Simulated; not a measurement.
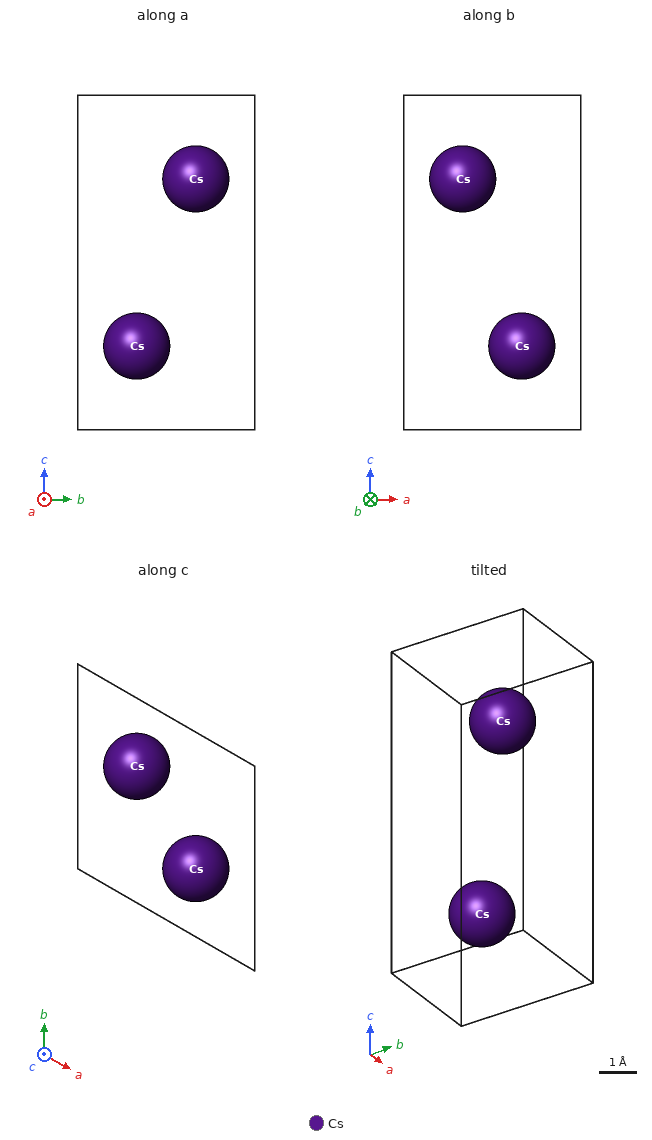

The figure gives a spheres-only picture of the atoms, viewed along the a axis, along the b axis, along the c axis and slightly off an axis. The parallelepiped is the conventional unit cell.

Lattice parameters: a = 5.6045 Å, b = 5.6045 Å, c = 9.1540 Å, α = 90.000°, β = 90.000°, γ = 120.000°.

Q: Convert the drawing into a CIF with its space group and independent sites.

A:
```cif
data_structure
_symmetry_space_group_name_H-M 'P 63/m m c'
_symmetry_Int_Tables_number 194
_cell_length_a 5.6045
_cell_length_b 5.6045
_cell_length_c 9.1540
_cell_angle_alpha 90.000
_cell_angle_beta 90.000
_cell_angle_gamma 120.000
_cell_volume 249.01
loop_
_atom_site_label
_atom_site_type_symbol
_atom_site_symmetry_multiplicity
_atom_site_Wyckoff_symbol
_atom_site_fract_x
_atom_site_fract_y
_atom_site_fract_z
_atom_site_occupancy
Cs1 Cs 2 d 0.3333 0.6667 0.7500 1
```

Origin of the cell: a structure type filled with this element by a generator (whether the element takes this form wasn't checked). The cell was then set to another volume. It was relaxed at fixed volume with DFT r2SCAN, scalar-relativistic, plane waves, PAW.

Run time: the r2SCAN fixed-volume relaxation behind this (2 atoms in its input) needed 31 s (wall time) on 2 threads (processor not recorded). The program was a development build.
